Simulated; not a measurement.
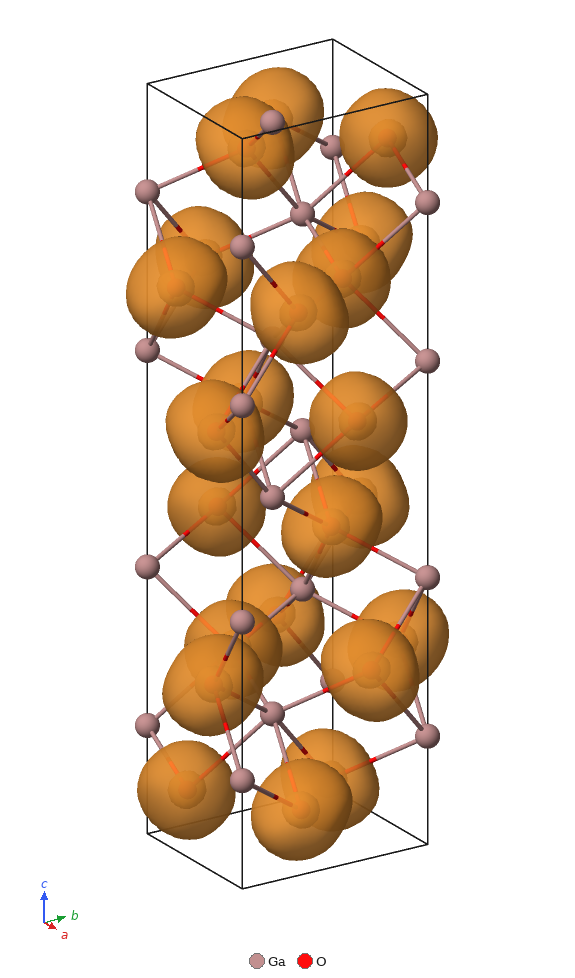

*Ga2O3. Isosurface of the ELF at 0.65 (orange), seen slightly off an axis. Only the valence region is drawn (cores and ρ < 0.01 e/Å³ removed). Sticks mark near contacts.*

Space group R-3c; a generated structure, not necessarily the stable one.

Level of theory: DFT PBEsol, scalar-relativistic, plane waves, PAW.

In a PAW calculation such maps are meaningful between the atoms, not at the nuclei.

```yaml
crystal:
  lattice:
    - [5.00068, 0.00000, 0.00000]
    - [-2.50034, 4.33072, 0.00000]
    - [0.00000, 0.00000, 13.44803]
  atoms:
    - { symbol: Ga, position: [0.66667, 0.33333, 0.18903] }
    - { symbol: Ga, position: [0.33333, 0.66667, 0.52236] }
    - { symbol: Ga, position: [0.00000, 0.00000, 0.85570] }
    - { symbol: Ga, position: [0.33333, 0.66667, 0.31097] }
    - { symbol: Ga, position: [0.00000, 0.00000, 0.64430] }
    - { symbol: Ga, position: [0.66667, 0.33333, 0.97764] }
    - { symbol: Ga, position: [0.00000, 0.00000, 0.14430] }
    - { symbol: Ga, position: [0.66667, 0.33333, 0.47764] }
    - { symbol: Ga, position: [0.33333, 0.66667, 0.81097] }
    - { symbol: Ga, position: [0.33333, 0.66667, 0.02236] }
    - { symbol: Ga, position: [0.00000, 0.00000, 0.35570] }
    - { symbol: Ga, position: [0.66667, 0.33333, 0.68903] }
    - { symbol: O, position: [0.96947, 0.33333, 0.08333] }
    - { symbol: O, position: [0.63613, 0.66667, 0.41667] }
    - { symbol: O, position: [0.30280, 0.00000, 0.75000] }
    - { symbol: O, position: [0.66667, 0.63613, 0.08333] }
    - { symbol: O, position: [0.33333, 0.96947, 0.41667] }
    - { symbol: O, position: [0.00000, 0.30280, 0.75000] }
    - { symbol: O, position: [0.36387, 0.03053, 0.08333] }
    - { symbol: O, position: [0.03053, 0.36387, 0.41667] }
    - { symbol: O, position: [0.69720, 0.69720, 0.75000] }
    - { symbol: O, position: [0.69720, 0.00000, 0.25000] }
    - { symbol: O, position: [0.36387, 0.33333, 0.58333] }
    - { symbol: O, position: [0.03053, 0.66667, 0.91667] }
    - { symbol: O, position: [0.00000, 0.69720, 0.25000] }
    - { symbol: O, position: [0.66667, 0.03053, 0.58333] }
    - { symbol: O, position: [0.33333, 0.36387, 0.91667] }
    - { symbol: O, position: [0.30280, 0.30280, 0.25000] }
    - { symbol: O, position: [0.96947, 0.63613, 0.58333] }
    - { symbol: O, position: [0.63613, 0.96947, 0.91667] }
```

What do the ELF domains correspond to?

Answer. The ELF exceeds this value in 18 regions wrapped around O (the valence shell of each), counted in one cell of 30 atoms. Regions shared between cells count once.

Values along the shortest contacts:
Ga–O (1.93 Å): the ELF peaks at about 0.85 in the valence shell of O, 0.6 Å from its nucleus, and is about 0.35 at the midpoint. Ga–O (2.08 Å): the ELF peaks at about 0.85 in the valence shell of O, 0.6 Å from its nucleus, and is about 0.30 at the midpoint; no shared electron pair shows on this line.

Does the calculation make it a metal, or give it a gap?

Answer. It is gapped, with a Kohn–Sham gap of 2.7 eV on the k-point mesh, an upper bound to the gap of this method.

Timing: the run behind this (10 atoms in its input) took 12 s (wall time) on 2 threads of Intel Xeon at 2.1 GHz (Emerald Rapids), with a peak memory of 0.47 GiB. Launch command: `dft run input.yaml --threads 2 --pin off --max-ram 5120MiB --backend cpu --events-out ev --progress --plain --runs-dir out`. The host was shared, so the time is rough. The program was a development build.
